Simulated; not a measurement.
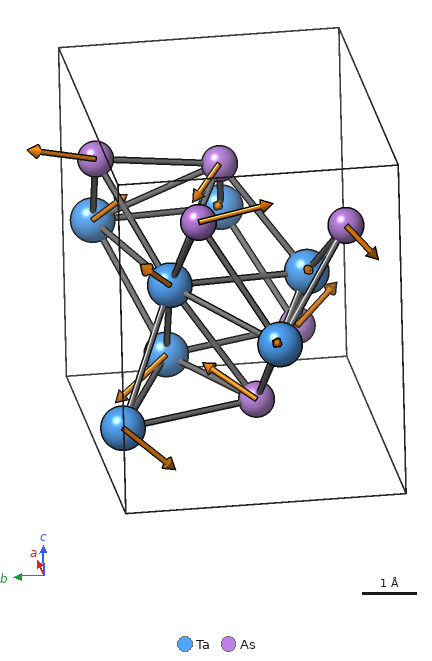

This is a relaxation of an amorphous cell of composition TaAs (coarse preliminary run). The starting structure is drawn; orange arrows show the displacements (the part carried along by the change of the cell is left out), 3 times their true length.

The picture is a ball-and-stick view of the cell of the calculation, seen from a free direction.

Case: atoms packed at random at 1.25 times the crystal's volume, relaxed further on a centred mesh.

The calculation used DFT PBE, scalar-relativistic, plane waves, PAW.

Input file:
```yaml
crystal:
  lattice:
    - [6.4439155997, 0.0096135225, 0.4219820468]
    - [-0.0089772374, 5.3517132672, -0.0069133397]
    - [0.4300392992, 0.0086558396, 6.4315826096]
  atoms:
    - { symbol: Ta, position: [0.5026090173, 0.2344066635, 0.4796466008] }
    - { symbol: Ta, position: [0.8671112931, 0.9196670362, 0.5259971159] }
    - { symbol: Ta, position: [0.0021767846, 0.4355136703, 0.479577091] }
    - { symbol: Ta, position: [0.685970316, 0.7053637319, 0.1796508062] }
    - { symbol: Ta, position: [0.1861629973, 0.9653219528, 0.180213314] }
    - { symbol: Ta, position: [0.3672030005, 0.7503541494, 0.5262514437] }
    - { symbol: As, position: [0.0590090267, 0.7043567369, 0.8437202044] }
    - { symbol: As, position: [0.8199733965, 0.2097068934, 0.1812152217] }
    - { symbol: As, position: [0.6443109494, 0.5078435094, 0.7659951141] }
    - { symbol: As, position: [0.558787531, 0.9659608663, 0.843480211] }
    - { symbol: As, position: [0.1444409761, 0.1626030691, 0.7658491259] }
    - { symbol: As, position: [0.3199223874, 0.4606832201, 0.1815601155] }
  symmetry: { detect: false }
basis:
  ecutwfc: 420
kpoints:
  mp_grid: { grid: [3, 4, 3] }
hamiltonian:
  xc: pbe
scf:
  occupations: { method: gaussian, width: 0.1 }
  lower_state_search: "off"
output:
  forces: true
  stress: true
  eigenvalues: true
relax:
  adjacent_minimum: "off"
  f_tol: 0.04
  max_steps: 25
  cell: { stress_tol: 0.3 }
```

Command:
```bash
dft run input.yaml --threads 2 --pin off --max-ram 5120MiB --backend cpu --events-out ev --progress --plain --runs-dir out
```

### Describe the change and its energy.

The largest moves relative to the cell, 0.50 Å, are those of As7 and As10. As7 goes along [−1 −3 1]. By element the largest moves are As 0.50 Å, Ta 0.45 Å. The volume changes by +3.1 %, with a 6.458 → 6.348 Å (−1.7 %), b 5.352 → 6.066 Å (+13.4 %), c 6.446 → 5.974 Å (−7.3 %), β 82.4° → 81.9°. Some distances before and after: Ta4–As8 2.791 → 3.847 Å, Ta1–Ta6 2.900 → 3.549 Å, As7–As11 2.549 → 3.191 Å, Ta1–Ta4 3.300 → 3.926 Å. Near contacts open: Ta4–As8 (2.79 → 3.85 Å), Ta5–As12 (2.79 → 3.85 Å). Bond angles that change, for instance: Ta2–As10–Ta5 173.1° → 140.5°, Ta1–As12–Ta5 126.7° → 151.2°, Ta2–As10–Ta4 106.4° → 83.2°. Over 11 accepted moves (16 points after the start) the energy falls by 54.3 meV per atom. The largest force component goes from 0.49 to 0.034 eV/Å. Pressure: 0.09 GPa at the start and 0.05 GPa at the end. The line search rejected the trial steps at points 1, 6, 10, 13 of the run, counted from 0. At 1 point the geometry stayed and the basis and grid were re-selected for the new cell (energy shift of 1.3 meV per atom at most each time).

Limits of the set-up: the periodic images lie only 5.4 Å apart, so the values are limited by the cell's size.

Timing: the PBE cell relaxation behind this (12 atoms in its input) took 10 min on 2 threads of Arm Neoverse V1, with a peak memory of 0.82 GiB. The host was shared, and the program was a development build.
